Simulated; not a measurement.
## Phonon calculation, with input and output: TiO₂ (part 2 of 2)

Continued. System: TiO₂ (6 atoms in the cell). Method: DFT PBEsol, scalar-relativistic, plane waves, PAW, no spin polarisation; cutoff 420 eV, 6×6×8 k-mesh, Gaussian smearing of 0.05 eV. It belongs to a series of runs on one base structure; here: phonons by finite displacements.

Geometry of the input (Å; fractional positions):
```
4.5913  0.0000  0.0000
0.0000  4.5913  0.0000
0.0000  0.0000  2.9390
Ti 0.0000  0.0000  0.0000
Ti 0.5000  0.5000  0.5000
O  0.3044  0.3044  0.0000
O  0.8044  0.1956  0.5000
O  0.1956  0.8044  0.5000
O  0.6956  0.6956  0.0000
```

### What the program printed, continued
```
  k-point 1: bands = ["-47.4354", "-47.4269", "-47.4269", "-47.4269", "-47.4269", "-47.4269", "-47.4269", "-47.4185", "-47.3984", "-47.3948", "-47.3948", "-47.3948", "-47.3948", "-47.3948", "-47.3948", "-47.3913", "-24.0854", "-24.0854", "-24.0854", "-24.0854", "-24.0793", "-24.0726", "-24.0726", "-24.0676", "-23.8818", "-23.8818", "-23.8689", "-23.8689", "-23.8142", "-23.8142", "-23.8142", "-23.8142", "-23.7809", "-23.7809", "-23.7809", "-23.7809", "-23.7736", "-23.7736", "-23.7670", "-23.7670",
      "-23.7419", "-23.7314", "-23.7314", "-23.7314", "-23.7314", "-23.7256", "-23.7256", "-23.7256", "-23.7256", "-23.7253", "-23.7253", "-23.7116", "-23.7116", "-23.7116", "-23.7116", "-23.7092", "-23.7083", "-23.7083", "-23.7013", "-23.7013", "-23.7004", "-23.7004", "-23.6990", "-23.6990", "-8.8884", "-8.2312", "-8.2312", "-8.1658", "-8.1658", "-8.1658", "-8.1658", "-7.9193", "-7.9031", "-7.9031", "-7.9031", "-7.9031", "-7.7526", "-7.6478", "-7.6478", "-7.5472",
      "-7.5472", "-7.5466", "-7.5466", "-7.4016", "-7.3840", "-7.3840", "-7.3840", "-7.3840", "-7.2927", "-7.2927", "-7.2927", "-7.2927", "-7.2891", "-7.2891", "-7.1590", "-7.1590", "3.4876", "3.6814", "3.6814", "3.8684", "4.2562", "4.2719", "4.2719", "4.2719", "4.2719", "4.2788", "4.2788", "4.3144", "4.3144", "4.3144", "4.3144", "4.4912", "4.4912", "4.5813", "4.6288", "4.7814", "4.7814", "4.8905", "4.8905", "4.8905",
      "4.8905", "5.0305", "5.0305", "5.0305", "5.0305", "5.0853", "5.0853", "5.0977", "5.0977", "5.2263", "5.6366", "5.6366", "5.6387", "5.7439", "5.7439", "5.7439", "5.7439", "5.7561", "5.8112", "5.8112", "5.8112", "5.8112", "6.3768", "6.3768", "6.3768", "6.3768", "6.4273", "6.4273", "6.4273", "6.4273", "6.6061", "6.6061", "6.6777", "6.7788", "6.7788", "6.7936", "6.7936", "6.8414", "6.8414", "6.9817",
      "6.9817", "6.9961", "6.9961", "6.9961", "6.9961", "7.2697", "7.2697", "7.2697", "7.2697", "7.2997", "7.2997", "7.5985", "7.5985", "7.6378", "7.6378", "7.7912", "7.7924", "7.8294", "7.8294", "8.0413", "8.0413", "8.0413", "8.0413", "8.2687", "8.2687", "8.3506", "8.3506", "8.4364", "8.4364", "8.4364", "8.4364", "9.0408", "11.2645", "11.2645", "11.2645", "11.2645", "11.3231", "11.3231", "11.3726", "11.4245",
      "11.4554", "11.6103", "11.7818", "11.7818", "11.8127", "11.8127", "11.8127", "11.8127", "11.8576", "11.8576", "11.9650", "11.9650", "12.0031", "12.2271", "12.2271", "12.2271", "12.2271", "12.2588", "12.2588", "12.2589", "12.2589", "12.4382", "12.4382", "12.4382", "12.4382", "12.4435", "12.6872", "12.6872", "12.7336", "12.7336", "12.7336", "12.7336", "12.7424", "12.8706", "12.8706", "13.0090", "13.0090", "13.0090", "13.0090", "13.6642"]
  k-point 2: bands = ["-47.4174", "-47.4174", "-47.4109", "-47.4109", "-47.4109", "-47.4109", "-47.4109", "-47.4109", "-47.4109", "-47.4109", "-47.4108", "-47.4108", "-47.4108", "-47.4108", "-47.4045", "-47.4045", "-23.9185", "-23.9185", "-23.9185", "-23.9185", "-23.9185", "-23.9185", "-23.9185", "-23.9185", "-23.9137", "-23.9137", "-23.9015", "-23.9015", "-23.9015", "-23.9015", "-23.8905", "-23.8905", "-23.8319", "-23.8319", "-23.8319", "-23.8319", "-23.8214", "-23.8214", "-23.8214", "-23.8214",
      "-23.7693", "-23.7693", "-23.7693", "-23.7693", "-23.7693", "-23.7693", "-23.7693", "-23.7693", "-23.7395", "-23.7395", "-23.7395", "-23.7395", "-23.7395", "-23.7395", "-23.7395", "-23.7395", "-23.7016", "-23.7016", "-23.7016", "-23.7016", "-23.6957", "-23.6957", "-23.6957", "-23.6957", "-8.4482", "-8.4482", "-7.9185", "-7.9185", "-7.9185", "-7.9185", "-7.9185", "-7.9185", "-7.9185", "-7.9185", "-7.8931", "-7.8931", "-7.8931", "-7.8931", "-7.5384", "-7.5384",
      "-7.4683", "-7.4683", "-7.4683", "-7.4683", "-7.4597", "-7.4597", "-7.4597", "-7.4597", "-7.4597", "-7.4597", "-7.4597", "-7.4597", "-7.3537", "-7.3537", "-7.3537", "-7.3537", "4.0831", "4.0831", "4.1409", "4.1409", "4.1409", "4.1409", "4.2980", "4.2980", "4.3862", "4.3862", "4.3862", "4.3862", "4.6698", "4.6698", "4.6698", "4.6698", "4.6698", "4.6698", "4.6698", "4.6698", "4.7941", "4.7941", "4.8572", "4.8572",
      "4.8572", "4.8572", "4.8572", "4.8572", "4.8572", "4.8572", "4.9458", "4.9458", "4.9458", "4.9458", "5.4649", "5.4649", "5.4649", "5.4649", "5.4649", "5.4649", "5.4649", "5.4649", "5.7539", "5.7539", "6.3012", "6.3012", "6.3012", "6.3012", "6.3518", "6.3518", "6.3518", "6.3518", "6.3518", "6.3518", "6.3518", "6.3518", "6.6265", "6.6265", "7.1255", "7.1255", "7.1255", "7.1255", "7.1255", "7.1255",
      "7.1255", "7.1255", "7.1466", "7.1466", "7.1466", "7.1466", "7.2809", "7.2809", "7.2809", "7.2809", "7.3224", "7.3224", "7.3224", "7.3224", "7.6079", "7.6079", "7.6079", "7.6079", "7.7621", "7.7621", "7.7621", "7.7621", "8.2562", "8.2562", "8.2562", "8.2562", "8.2562", "8.2562", "8.2562", "8.2562", "8.6496", "8.6496", "11.3656", "11.3656", "11.6943", "11.6943", "11.7033", "11.7033", "11.7033", "11.7033",
      "11.7033", "11.7033", "11.7033", "11.7033", "11.8423", "11.8423", "11.8423", "11.8423", "11.9971", "11.9971", "12.0238", "12.0238", "12.0238", "12.0238", "12.2949", "12.2949", "12.2949", "12.2949", "12.3705", "12.3705", "12.3705", "12.3705", "12.3705", "12.3705", "12.3705", "12.3705", "12.4475", "12.4475", "12.4475", "12.4475", "12.8336", "12.8336", "12.8336", "12.8336", "12.8336", "12.8336", "12.8336", "12.8336", "13.2918", "13.2918"]
  k-point 8: bands = ["-47.4158", "-47.4158", "-47.4137", "-47.4137", "-47.4137", "-47.4137", "-47.4125", "-47.4125", "-47.4092", "-47.4092", "-47.4081", "-47.4081", "-47.4081", "-47.4081", "-47.4061", "-47.4061", "-23.9194", "-23.9194", "-23.9194", "-23.9194", "-23.9188", "-23.9188", "-23.9138", "-23.9138", "-23.9063", "-23.9063", "-23.9063", "-23.9063", "-23.9034", "-23.9034", "-23.8983", "-23.8983", "-23.8293", "-23.8293", "-23.8240", "-23.8240", "-23.8153", "-23.8153", "-23.8153", "-23.8153",
      "-23.7928", "-23.7928", "-23.7853", "-23.7853", "-23.7689", "-23.7689", "-23.7689", "-23.7689", "-23.7396", "-23.7396", "-23.7396", "-23.7396", "-23.7258", "-23.7258", "-23.7199", "-23.7199", "-23.7051", "-23.7051", "-23.7051", "-23.7051", "-23.7001", "-23.7001", "-23.6972", "-23.6972", "-8.3169", "-8.3169", "-8.1467", "-8.1467", "-8.1467", "-8.1467", "-8.0396", "-8.0396", "-7.7672", "-7.7672", "-7.6755", "-7.6755", "-7.6755", "-7.6755", "-7.5292", "-7.5292",
      "-7.4974", "-7.4974", "-7.4974", "-7.4974", "-7.4902", "-7.4902", "-7.4865", "-7.4865", "-7.4403", "-7.4403", "-7.4188", "-7.4188", "-7.4188", "-7.4188", "-7.3830", "-7.3830", "4.1382", "4.1382", "4.1408", "4.1408", "4.2507", "4.2507", "4.2507", "4.2507", "4.4185", "4.4185", "4.5178", "4.5178", "4.5178", "4.5178", "4.5492", "4.5492", "4.5779", "4.5779", "4.5981", "4.5981", "4.6103", "4.6103", "4.7343", "4.7343",
      "4.7343", "4.7343", "4.9121", "4.9121", "4.9121", "4.9121", "4.9880", "4.9880", "5.4642", "5.4642", "5.4642", "5.4642", "5.4874", "5.4874", "5.6031", "5.6031", "5.7756", "5.7756", "5.9845", "5.9845", "5.9845", "5.9845", "6.0705", "6.0705", "6.0705", "6.0705", "6.2263", "6.2263", "6.2828", "6.2828", "6.3791", "6.3791", "6.7521", "6.7521", "6.7521", "6.7521", "6.9095", "6.9095", "6.9527", "6.9527",
      "7.1591", "7.1591", "7.1591", "7.1591", "7.2915", "7.2915", "7.3122", "7.3122", "7.4372", "7.4372", "7.4975", "7.4975", "7.4975", "7.4975", "7.5359", "7.5359", "7.7562", "7.7562", "7.8518", "7.8518", "7.9117", "7.9117", "7.9117", "7.9117", "8.2133", "8.2133", "8.4294", "8.4294", "8.4294", "8.4294", "8.6103", "8.6103", "11.3047", "11.3047", "11.4485", "11.4485", "11.4485", "11.4485", "11.6261", "11.6261",
      "11.7937", "11.7937", "11.8129", "11.8129", "11.9097", "11.9097", "11.9097", "11.9097", "12.0689", "12.0689", "12.0689", "12.0689", "12.0763", "12.0763", "12.1284", "12.1284", "12.3087", "12.3087", "12.3575", "12.3575", "12.4062", "12.4062", "12.4062", "12.4062", "12.4353", "12.4353", "12.4827", "12.4827", "12.6024", "12.6024", "12.6024", "12.6024", "12.7830", "12.7830", "12.9565", "12.9565", "12.9565", "12.9565", "13.1447", "13.1447"]
--- Phonons: 3 displaced members + reference (amplitude 0.0025 Å, Σ member SCF iterations 27) ---
  symmetry images taken by strict's conditions (phonons.symmetry_images: auto; settled by no image being taken that strict refuses)
  ASR residual: 8.472e-4 → 0.000e0 eV/Å²; symmetrization residual: 7.696e-5 eV/Å²
  largest component of a force at the reference: 4.3e-4 eV/Å
  ASR residual per site (eV/Å²): 8.47e-4 8.47e-4 2.54e-4 2.54e-4 2.54e-4 2.54e-4
  Γ frequencies (cm⁻¹): 0.00 0.00 0.00 61.10 72.65 87.46 87.46 141.47 366.59 366.59 373.97 415.86 447.35 447.35 477.70 477.70 589.39 795.09
  Unit cell's response to a homogeneous field: 3 representative field directions (Σ response iterations 15)
  ε∞ (high-frequency dielectric tensor):
        7.403134     0.000000     0.000000
        0.000000     7.403134     0.000000
        0.000000     0.000000     8.840058
  ε⁰ (static dielectric tensor): not given — the deck does not say what the cell's rigid motions are, and on a molecule in a box or a wire the rigid rotations would enter the sum over the modes at Γ. For a crystal or a slab, whose only rigid motions are the translations, set phonons.rigid_motions: translations.
  Born effective charges Z* (e; rows j = field, columns β = displacement):
    site 0:
         6.26320    1.00752    0.00000
         1.00752    6.26320    0.00000
         0.00000    0.00000    7.66279
    site 1:
         6.26320   -1.00752    0.00000
        -1.00752    6.26320    0.00000
         0.00000    0.00000    7.66279
    site 2:
        -3.13160   -1.79041    0.00000
        -1.79041   -3.13160    0.00000
         0.00000    0.00000   -3.83139
    site 3:
        -3.13160    1.79041    0.00000
         1.79041   -3.13160    0.00000
         0.00000    0.00000   -3.83139
    site 4:
        -3.13160    1.79041    0.00000
         1.79041   -3.13160    0.00000
         0.00000    0.00000   -3.83139
    site 5:
        -3.13160   -1.79041    0.00000
        -1.79041   -3.13160    0.00000
         0.00000    0.00000   -3.83139
  Z* charge neutrality: 7.163e-3 e pre-enforcement
  solved inside a basis spanned on the 6×6×8 k-mesh, on 6×6×8 k-points, its susceptibility summed on 8×8×12: ε∞ is read to err by 2.7e-2, Z* by 4.1e-2 e; Z* is corrected for what the basis lacks
  optical modes at Γ without the LO–TO term, one row a degenerate level:
      ω (cm⁻¹)  modes    IR ((D/Å)²/amu)
         61.10      1           141.2743
         72.65      1             0.0000
         87.46      2           182.5374
        141.47      1             0.0000
        366.59      2             9.5708
        373.97      1             0.0000
        415.86      1             0.0000
        447.35      2             0.0000
        477.70      2            35.5897
        589.39      1             0.0000
        795.09      1             0.0000
  optical modes at Γ + LO–TO along q̂ = [1.0000, 0.0000, 0.0000]:
      ω (cm⁻¹)  modes    IR ((D/Å)²/amu)
         61.10      1           141.2743
         72.65      1             0.0000
         87.46      1            91.2687
        141.47      1             0.0000
        350.29      1             1.0620
        366.59      1             4.7854
        373.97      1             0.0000
        415.86      1             0.0000
        428.64      1             3.3241
        447.35      2             0.0000
        477.70      1            17.7949
        589.39      1             0.0000
        770.21      1           109.4629
        795.09      1             0.0000
  optical modes at Γ + LO–TO along q̂ = [0.0000, 1.0000, 0.0000]:
      ω (cm⁻¹)  modes    IR ((D/Å)²/amu)
         61.10      1           141.2743
         72.65      1             0.0000
         87.46      1            91.2687
        141.47      1             0.0000
        350.29      1             1.0620
        366.59      1             4.7854
        373.97      1             0.0000
        415.86      1             0.0000
        428.64      1             3.3241
        447.35      2             0.0000
        477.70      1            17.7949
        589.39      1             0.0000
        770.21      1           109.4629
        795.09      1             0.0000
  optical modes at Γ + LO–TO along q̂ = [0.0000, 0.0000, 1.0000]:
      ω (cm⁻¹)  modes    IR ((D/Å)²/amu)
         72.65      1             0.0000
         87.46      2           182.5374
        141.47      1             0.0000
        366.59      2             9.5708
        373.97      1             0.0000
        415.86      1             0.0000
        447.35      2             0.0000
        477.70      2            35.5897
        589.39      1             0.0000
        744.25      1           141.2743
        795.09      1             0.0000
  density of states and harmonic sums: on the 14×14×22 q-mesh, interpolated from the force constants of a 2×2×2 supercell (with the dipole–dipole term)
  largest difference from the sums on the solved wave vectors: F 3.57e-2 eV, S 4.40e-5 and C_V 3.09e-5 eV/K
  zero-point energy: 0.405692 eV/cell   skipped modes (ω ≤ 0): 11, of them read as no rigid motion or as one in doubt: 8 (3.711e-3 modes/cell left out, lowest -16.62 cm⁻¹)   left out of the sums: 2.45e-4 of the cell's modes: C_V's classical limit lies that fraction below 3 k_B per atom; for a crystal, a wire or a layer, F and S can be off by more, and a phonons.interpolated_qmesh denser along its periods is the remedy for the sampling
```

### File phthermo.tsv
```
# format = dft-phthermo/1
# interpolated_qmesh = 14 14 22
# force_constants_supercell = 2 2 2
# non_analytic_term = included (the dipole-dipole term of the run's Born effective charges and high-frequency dielectric tensor (where they are solved with the displacements' responses and are means over more operations than the force constants, of those that the k mesh gives, averaged as the force constants are; where they are of points inside a basis, what they differ from the k mesh's own by stays in what lies between the sampled wave vectors) is in the interpolated dynamical matrix, and no dipole-quadrupole or higher term is, so what lies between sampled wave vectors stays as converged as the mesh, the term itself as its tensors are in theirs, and near GAMMA the transverse optical and acoustic branches of a crystal with a site that is no centre of inversion can stay off; a row of a path at GAMMA holds the limit along its piece of the path (the whole path, where it does not jump; a piece that never leaves GAMMA stands at zero macroscopic field), a row of a mesh at GAMMA stands at zero macroscopic field with that point's weight, and on a cell with vacuum the term is the periodic stack's, or with phonons.isolated the sheet's or wire's own, and can move a branch further from a solve)
# zero_point_energy_ev = 4.0569202235e-1
# n_skipped_modes = 11
# share_of_modes_left_out = 2.4479488765e-4
# vibrations_at_or_below_zero_n_entries = 8
# vibrations_at_or_below_zero_modes_per_cell = 3.7105751391e-3
# vibrations_at_or_below_zero_lowest_omega_inv_cm = -16.622
# rigid_motions_known_by = geometry
# t_k	f_vib_ev	s_ev_per_k	c_v_ev_per_k
0.0000	4.0569202235e-1	0.0000000000e0	0.0000000000e0
100.0000	3.9473977075e-1	2.8942063118e-4	4.3471264520e-4
200.0000	3.4279253784e-1	7.5297342344e-4	9.2016591196e-4
300.0000	2.4550330872e-1	1.1816039202e-3	1.1821489745e-3
400.0000	1.0877246632e-1	1.5421979501e-3	1.3171204587e-3
500.0000	-6.1005740326e-2	1.8448871727e-3	1.3917976261e-3
600.0000	-2.5871976658e-1	2.1029098686e-3	1.4364256845e-3
700.0000	-4.8044739478e-1	2.3266273612e-3	1.4649010173e-3
800.0000	-7.2315494421e-1	2.5235677173e-3	1.4840625976e-3
900.0000	-9.8445178726e-1	2.6991863659e-3	1.4975245882e-3
1000.0000	-1.2624164523e0	2.8574993038e-3	1.5073215578e-3
```

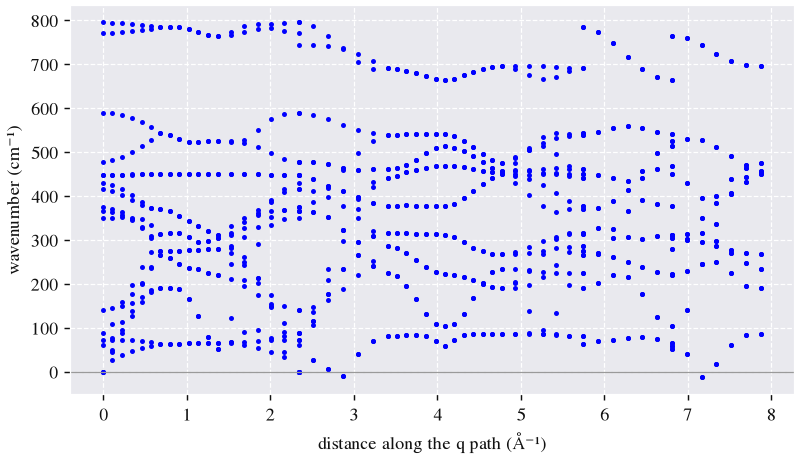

Figure 1. Phonon frequencies along the path of the input (imaginary ones negative). The highest is 795 cm⁻¹; the lowest is 11i cm⁻¹, so the structure is dynamically unstable.

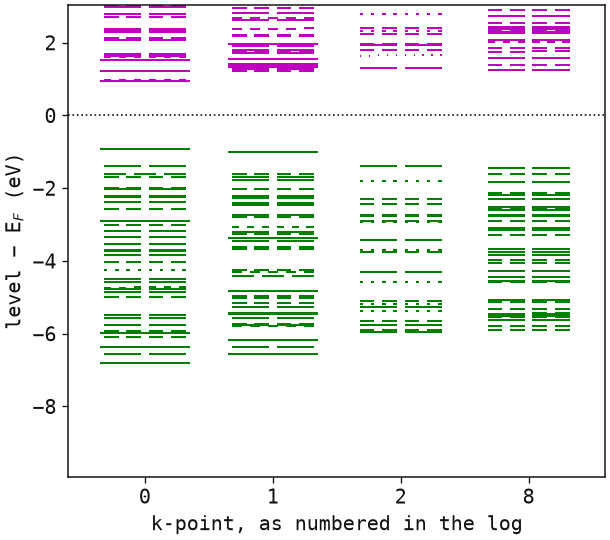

Figure 2. Kohn–Sham levels near the Fermi level (dotted) at the few k-points that the log prints; levels within 0.02 eV of each other stand side by side. Among these points the highest filled and lowest empty levels are 1.87 eV apart, which is the gap on the mesh.

The PBEsol phonon run behind this took 8.2 min on 4 threads of Intel Xeon at 2.5 GHz (Skylake/Cascade Lake), with a peak memory of 3.7 GiB. The command was `dft run input.yaml --threads 4 --pin off --max-ram 7168MiB --backend cpu --events-out ev --progress --plain --runs-dir out`. The host was shared with other jobs. The program was a development build.
